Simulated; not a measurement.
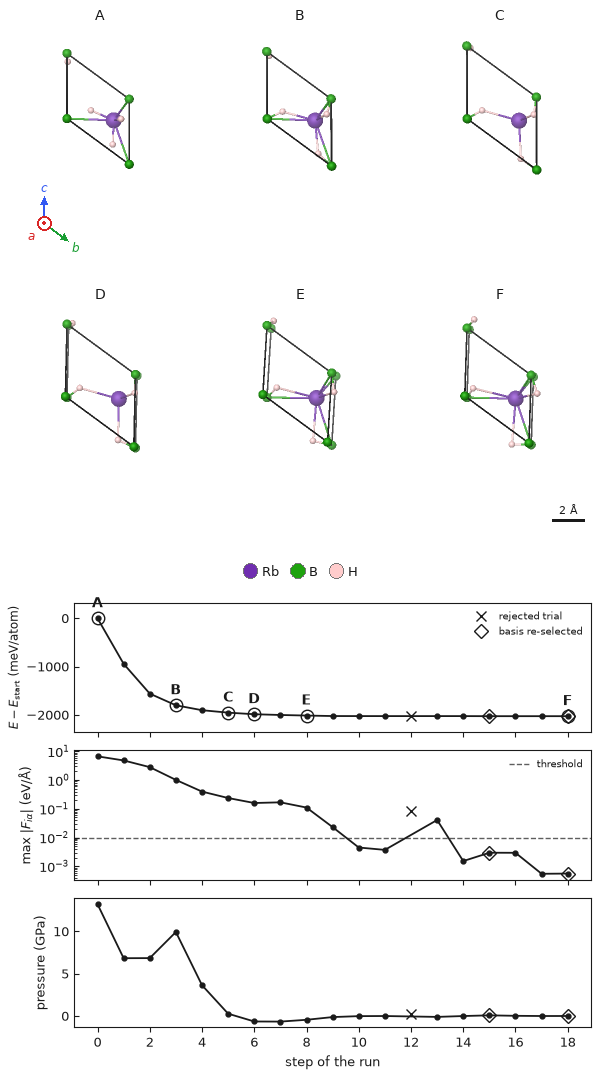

Frames of a relaxation of crystalline RbBH4 (built on the BPO4-82 type type), marked on the history of the run. The picture is a ball-and-stick view of the cell of the calculation, seen along the a axis.

Level of theory: DFT, PBEsol, plane waves, PAW. Settings: plane-wave cutoff 420 eV; k-point mesh 6 × 6 × 6; occupations fermi dirac; smearing width 0.03 eV; no spin polarisation; cell and atoms relaxed; force threshold 0.01 eV/Å; at most 120 steps.

What happens along the run?

Answer. The largest moves relative to the cell, 1.36 Å, are those of H atoms. B and Rb stay in place. Cell: a = b = c 4.957 → 5.100 Å (+2.9 %), α 122.7° → 120.4°, β 122.7° → 120.4°, γ 85.4° → 89.4°. Volume +13.2 %. Near-neighbour distances that change, for instance: H–Rb 1.601 → 2.943 Å, H–Rb 3.773 → 2.943 Å, H–Rb 3.462 → 2.951 Å, B–H 1.671 → 1.235 Å. New near contacts form: H–Rb (3.77 → 2.94 Å). Bond angles that change, for instance: Rb–B–Rb 105.1° → 108.9°. The space group (tolerance 0.01 Å) goes from I-4 (No. 82) to I-4m2 (No. 119). After 15 accepted moves (18 points after the start) the energy has fallen by 2026 meV per atom. The largest force component goes from 6.7 to 0.00055 eV/Å. Pressure: 13.22 GPa at the start and 0.00 GPa at the end. The line search rejected the trial step at point 12 of the run, counted from 0. The SCF was repeated twice at an unchanged geometry on a basis and grid sized afresh for the cell, which shifted the energy by 1.6 meV per atom at most. Energy changes below include the shifts from bases selected anew. From step 0 to 3: H atoms move most (0.59 Å), volume +9.4 %, energy −1800 meV per atom. From step 3 to 5: H atoms move most (0.18 Å), volume +27.0 %, energy −152 meV per atom. From step 5 to 6: H atoms move most (0.22 Å), volume −1.9 %, energy −32.6 meV per atom. From step 6 to 8: H atoms move most (0.26 Å), volume −12.5 %, energy −27.4 meV per atom. From step 8 to 18: H atoms move most (0.28 Å), volume −5.0 %, energy −13.0 meV per atom.

| step | E − E(0), meV/atom | largest force component, eV/Å | pressure, GPa | volume, Å³/atom | note |
| --- | --- | --- | --- | --- | --- |
| 0 | 0.00 | 6.7497 | 13.22 | 13.726 |  |
| 1 | -942.40 | 4.8579 | 6.83 | 13.944 |  |
| 2 | -1558.94 | 2.8392 | 6.85 | 14.086 |  |
| 3 | -1800.42 | 1.0196 | 9.93 | 15.013 |  |
| 4 | -1902.07 | 0.3989 | 3.64 | 16.948 |  |
| 5 | -1952.73 | 0.2380 | 0.28 | 19.063 |  |
| 6 | -1985.35 | 0.1594 | -0.65 | 18.700 |  |
| 7 | -2000.86 | 0.1684 | -0.66 | 17.377 |  |
| 8 | -2012.76 | 0.1107 | -0.45 | 16.362 |  |
| 9 | -2022.79 | 0.0230 | -0.13 | 15.541 |  |
| 10 | -2023.73 | 0.0045 | -0.01 | 15.426 |  |
| 11 | -2023.98 | 0.0037 | 0.00 | 15.403 |  |
| 12 | -2023.82 | 0.0809 | 0.22 | 15.464 | rejected |
| 13 | -2024.00 | 0.0407 | -0.10 | 15.383 |  |
| 14 | -2024.03 | 0.0015 | 0.00 | 15.408 |  |
| 15 | -2025.62 | 0.0029 | 0.08 | 15.408 | same geometry, new basis |
| 16 | -2025.64 | 0.0029 | 0.02 | 15.519 |  |
| 17 | -2025.63 | 0.0005 | 0.00 | 15.544 |  |
| 18 | -2025.72 | 0.0006 | 0.00 | 15.544 | same geometry, new basis |

Cost: the PBEsol relaxation behind this (6 atoms in its input) needed 27 s on 2 threads of Intel Xeon Platinum 8488C (Sapphire Rapids), with a peak memory of 0.46 GiB. Command: `dft run input.yaml --threads 2 --pin off --max-ram 2211MiB --backend cpu --events-out ev --progress --plain --runs-dir out`. The host was shared, so the time is rough. The program was a development build.
